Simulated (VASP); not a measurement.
Input

```
ALGO = Fast
DIPOL = 0.5 0.5 0.284
EDIFF = 1E-7
ENCUT = 520
GGA = PE
IDIPOL = 3
ISIF = 2
ISMEAR = 0
LASPH = T
LCHARG = T
LDIPOL = T
LELF = T
LREAL = F
LVACPOTAV = T
LVHAR = T
LWAVE = F
NBANDS = 26
NELM = 100
PREC = Accurate
SIGMA = 0.1
```

Command:

```sh
cat potpaw_PBE.64/Ga_d/POTCAR potpaw_PBE.64/As/POTCAR > POTCAR
mpirun -np 1 vasp_std > vasp.out
```

Method: Kohn-Sham DFT of a periodic cell, PBE, VASP PAW PBE potentials, recommended (VASP).

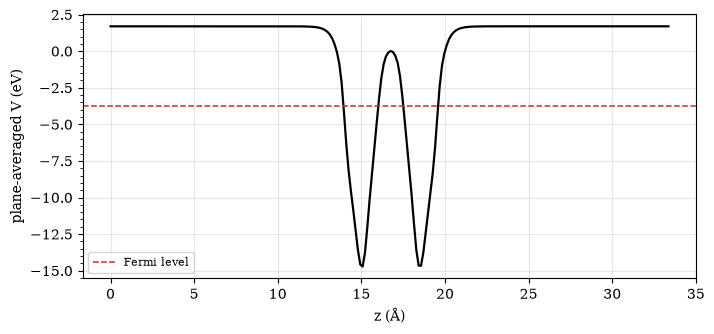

GaAs. Plane average of the electrostatic potential (local pseudopotential plus Hartree) felt by an electron across the slab.

In a PAW calculation such maps are meaningful between the atoms, not at the nuclei.

Q: How far above the Fermi level of the calculation is the vacuum level?

A: 5.4 eV.

Q: What are the slab's thickness and the vacuum gap?

A: The outermost nuclei are 4.2 Å apart, in 4 atomic planes; the empty part of the cell is 29.3 Å wide.

The PBE single point behind this (4 atoms in its input) took 4.1 min on one MPI rank of Intel Xeon 6975P-C (Granite Rapids). The host was shared with other jobs.
